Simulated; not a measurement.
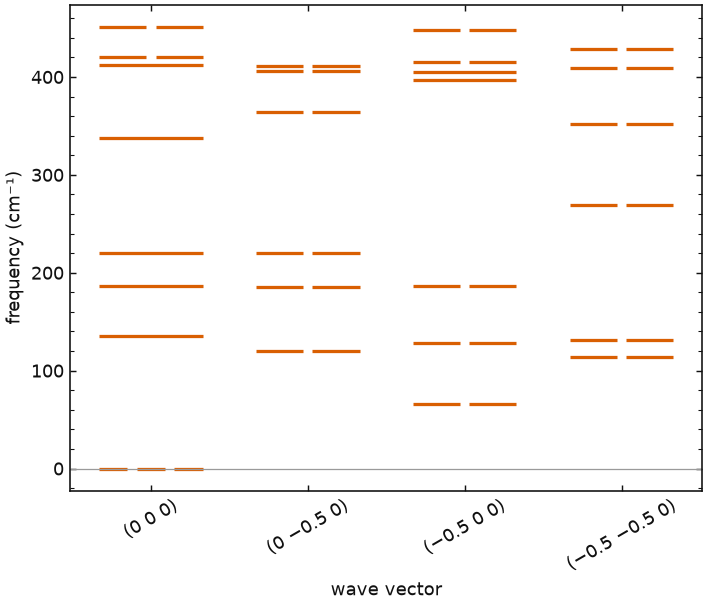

The plot gives the computed phonon frequencies at several wave vectors (in fractions of the reciprocal vectors of the given cell). Imaginary frequencies are drawn as negative.

How it was computed, with an electronic-structure code: harmonic phonon frequencies at the irreducible points of a q mesh with atoms at rest in the given cell, q in fractions of the reciprocal cell vectors, no long-range term at q = 0, imaginary frequencies are negative, the first points where there are many; plane waves with PAW datasets. Level: PBE, no spin polarisation.

### For which of these solids was it computed?
A. Ta₂O₅, Amm2 (No. 38), 18.6 Å³/atom
B. P, P2/m (No. 10), 22.0 Å³/atom
C. LiBH₄, Pnma (No. 62), 8.9 Å³/atom

B, P: modes from 0.0 to 456.5 cm⁻¹. The others give: Ta₂O₅, modes from 0.0 to 981.4 cm⁻¹; LiBH₄, modes from 0.0 to 2420.3 cm⁻¹.

For P, limits of the calculation: a crossing between the sampled k points may be missed; response not fully shown to be converged on the k mesh; vibrations at or below zero.

For Ta₂O₅, limits of the calculation: vibrations at or below zero.

Timing: 3 timed runs behind this (PBE phonon) took 13 to 24 min of wall time each, on one thread of Arm Neoverse V1 or Arm Neoverse V2. Launch command: `dft run input.yaml --threads 1 --pin off --max-ram 2560MiB --backend cpu --events-out ev --progress --plain --runs-dir out`. The hosts were shared, and the program was a development build.
